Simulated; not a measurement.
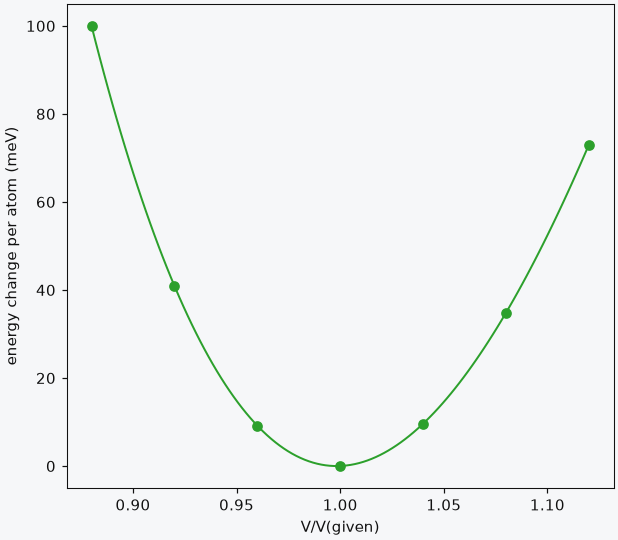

The figure shows the energy change per atom against V/V(given).

Method: plane-wave DFT, scalar-relativistic PAW made under PBE with cores redone for the functional, no dispersion; the given relaxed cell is scaled uniformly, energy at zero smearing counts from the unscaled cell, pressure at the given Fermi-Dirac smearing is positive in compression. Level: revPBE, no spin polarisation.

Question: For which of these solids was it computed?
A. C, Im-3m (No. 229), 6.8 Å³/atom
B. Cr, P6_3/mmc (No. 194), 12.1 Å³/atom
C. Ti, P6/mmm (No. 191), 17.5 Å³/atom

Answer: C, Ti: energy change per atom from 0.00 meV to 99.99 meV, V0 17.5 Å³/atom, B0 108 GPa. The others give: Cr, energy change per atom from 0 meV to 149 meV, V0 12.1 Å³/atom, B0 226 GPa; C, energy change per atom from 0.00 meV to 63.98 meV, V0 6.769 Å³/atom, B0 175 GPa.

For Cr, limits of the calculation: held non-magnetic: a magnetic state may lie lower.

Timing: 21 timed runs behind this (revPBE equation of state) took 0.7 to 2.8 s of wall time each (median 1.8 s), on 2 threads (processor not recorded). The program was a development build.
